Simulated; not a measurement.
# B9H2SN9 (slab): what the fields show

Input

```
crystal:
  lattice:
    - [7.53, 0.0, 0.0]
    - [-3.765, 6.521171, 0.0]
    - [0.0, 0.0, 13.0]
  atoms:
    - { symbol: B, position: [0.0, 0.0, 0.07692308] }
    - { symbol: "N", position: [0.22222222, 0.11111112, 0.07692308] }
    - { symbol: B, position: [1.0e-08, 0.33333335, 0.07692308] }
    - { symbol: "N", position: [0.22222223, 0.44444446, 0.07692308] }
    - { symbol: B, position: [1.0e-08, 0.6666667, 0.07692308] }
    - { symbol: "N", position: [0.22222224, 0.77777781, 0.07692308] }
    - { symbol: B, position: [0.33333333, 0.0, 0.07692308] }
    - { symbol: "N", position: [0.55555556, 0.11111112, 0.07692308] }
    - { symbol: B, position: [0.33333334, 0.33333335, 0.07692308] }
    - { symbol: "N", position: [0.55555557, 0.44444446, 0.07692308] }
    - { symbol: B, position: [0.33333335, 0.6666667, 0.07692308] }
    - { symbol: "N", position: [0.55555557, 0.77777781, 0.07692308] }
    - { symbol: B, position: [0.66666667, 0.0, 0.07692308] }
    - { symbol: "N", position: [0.88888889, 0.11111112, 0.07692308] }
    - { symbol: B, position: [0.66666667, 0.33333335, 0.07692308] }
    - { symbol: "N", position: [0.8888889, 0.44444446, 0.07692308] }
    - { symbol: B, position: [0.66666668, 0.6666667, 0.07692308] }
    - { symbol: "N", position: [0.88888891, 0.77777781, 0.07692308] }
    - { symbol: S, position: [0.61111111, 0.05555556, 0.21461538] }
    - { symbol: H, position: [0.81481481, -0.14814815, 0.10846154] }
    - { symbol: H, position: [0.5617708, 0.20133696, 0.24538462] }
basis:
  ecutwfc: 420.0
kpoints:
  mp_grid: { grid: [2, 2, 1] }
hamiltonian:
  xc: pbe
  dispersion: d3bj
scf:
  occupations: { method: gaussian, width: 0.05 }
  lower_state_search: "off"
relax:
  f_tol: 0.03
  max_steps: 60
  adjacent_minimum: "off"
output:
  write_density: true
  write_potential: true
  elf: true
  volumetric_format: npy
```

Run with:

```sh
dft run input.yaml --threads 1 --pin off --max-ram 3072MiB --backend cpu --events-out ev --progress --plain --runs-dir out
```

The fields are those of the relaxed geometry.

Computed with DFT PBE-D3(BJ), scalar-relativistic, plane waves, PAW.

Core electrons are frozen (PAW), and the valence fields are smoothed inside the atomic spheres.

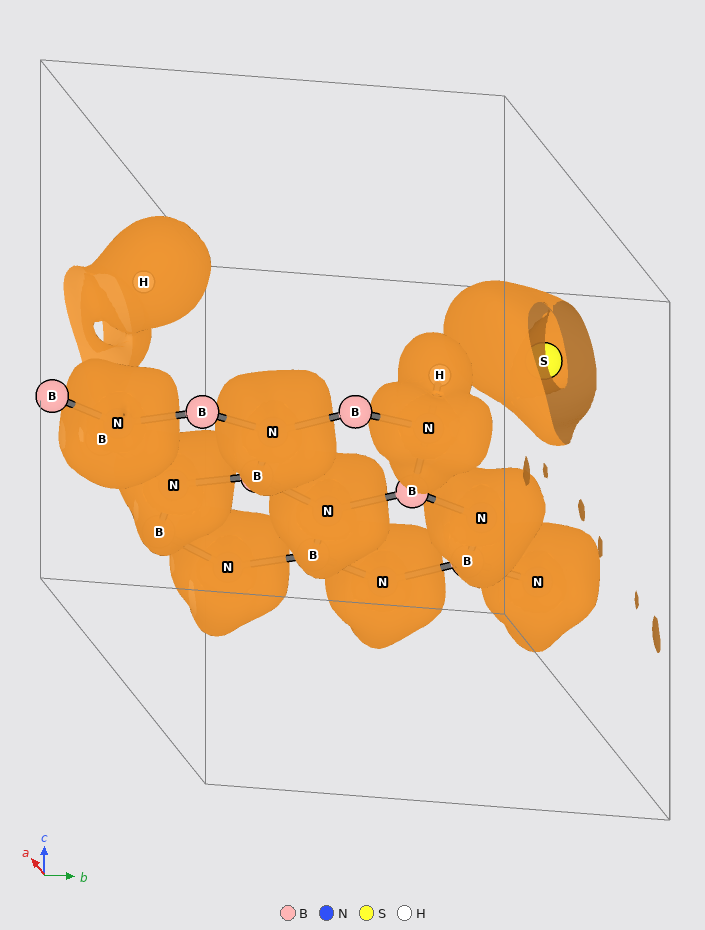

Figure 1. Isosurface of the electron localisation function at 0.7 (orange), seen at an oblique angle. Core shells and regions of very low density are left out. Sticks mark near contacts.

Question: Where are the electrons localised?

Answer: The surface consists of eight regions on N in which the atom's valence shell and bonds are merged, one joined region spread over several atoms (H, N), in which their bonds and any lone pairs are merged and one joined region spread over several atoms (H, S), in which their bonds and any lone pairs are merged, counted in one cell of 21 atoms. Counts are for one cell; the picture repeats the cell along the surface. Along the contacts the grid gives the following. N–H (1.06 Å): the ELF climbs to about 1 towards the hydrogen, as it does in any bond to H: an ordinary covalent bond to hydrogen. S–H (1.35 Å): the ELF climbs to about 1 towards the hydrogen (an ordinary covalent bond to hydrogen).

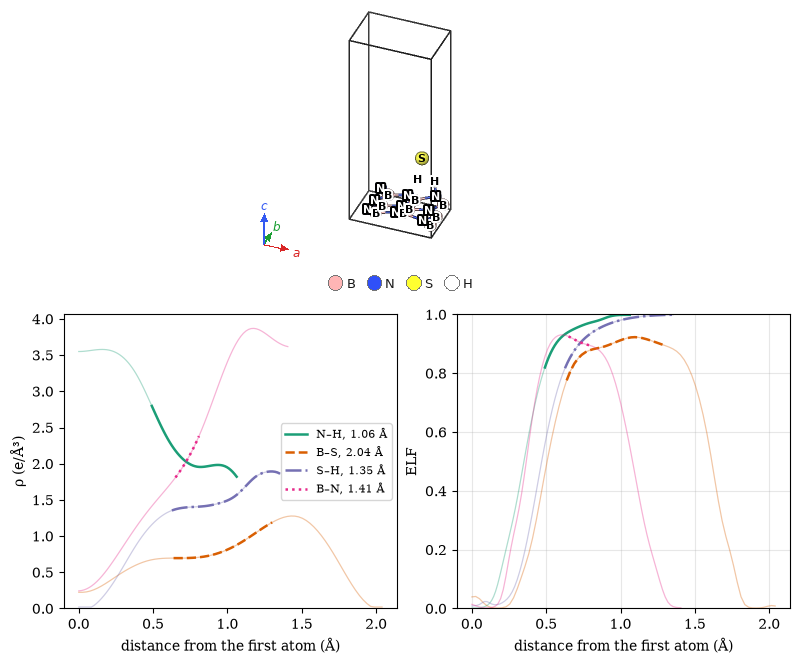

Figure 2. Valence electron density and electron localisation function along straight lines between neighbouring atoms. Thin, pale parts lie inside the atomic spheres. The structure is drawn too.

Question: What kind of bonding do the profiles show?

Answer: N–H (1.06 Å): ρ at the midpoint is about 2.6 e/Å³; the ELF climbs to about 1 towards the hydrogen: a covalent bond by its length.
B–S (2.04 Å): ρ at the midpoint is about 0.83 e/Å³, with its minimum of 0.7 e/Å³ about 0.7 Å from B; the ELF peaks at about 0.90 between the atoms, as expected for localised, covalent bonding.
S–H (1.35 Å): the density is about 1.4 e/Å³ at the midpoint; the ELF climbs to about 1 towards the hydrogen: a covalent bond by its length.
B–N (1.41 Å): ρ is about 2 e/Å³ halfway; the ELF peaks at about 0.95 between the atoms; a polar covalent bond.

Question: Metal or insulator at this level of theory?

Answer: It is gapped, with a Kohn–Sham gap of 3.5 eV on the k-point mesh, an upper bound to the gap of this method.

Cost: the PBE-D3(BJ) relaxation behind this (21 atoms in its input) took 2.4 min of wall time on one thread of Arm Neoverse V2, with a peak memory of 0.73 GiB. The host was shared with other jobs. The program was a development build.
